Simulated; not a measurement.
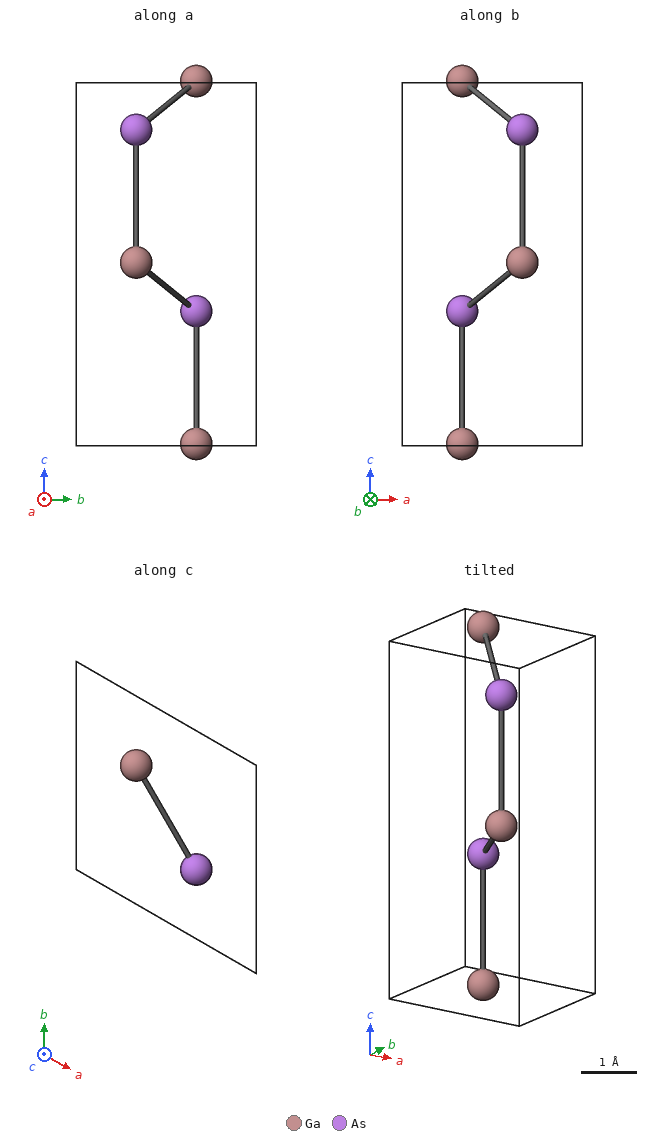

The figure gives a ball-and-stick picture of the atoms, viewed along the a axis, along the b axis, along the c axis and slightly off an axis. Lines trace the edges of the conventional unit cell.

Lattice parameters: a = 3.8346 Å, b = 3.8346 Å, c = 6.6861 Å, α = 90.000°, β = 90.000°, γ = 120.000°.

Q: Record the structure as a CIF with its space group and independent sites, with free fractional coordinates to two decimals.

A:
```cif
data_structure
_symmetry_space_group_name_H-M 'P 63 m c'
_symmetry_Int_Tables_number 186
_cell_length_a 3.8346
_cell_length_b 3.8346
_cell_length_c 6.6861
_cell_angle_alpha 90.000
_cell_angle_beta 90.000
_cell_angle_gamma 120.000
_cell_volume 85.14
loop_
_atom_site_label
_atom_site_type_symbol
_atom_site_symmetry_multiplicity
_atom_site_Wyckoff_symbol
_atom_site_fract_x
_atom_site_fract_y
_atom_site_fract_z
_atom_site_occupancy
Ga1 Ga 2 b 0.3333 0.6667 0.00 1
As1 As 2 b 0.3333 0.6667 0.37 1
```

The initial geometry was a structure type filled with these elements by a generator (whether the compound takes this form wasn't checked). The cell was then strained or its atoms displaced on purpose. It was the input of a calculation with the program.

The run behind this (4 atoms in its input) took 5.6 min of wall time on 2 threads of AMD EPYC 7R13 (Zen 3), with a peak memory of 2.7 GiB. Launch command: `dft run input.yaml --threads 2 --pin off --max-ram 29491MiB --backend cpu --events-out ev --progress --plain --runs-dir out`. The host was shared, so the time is rough. The program was a development build.
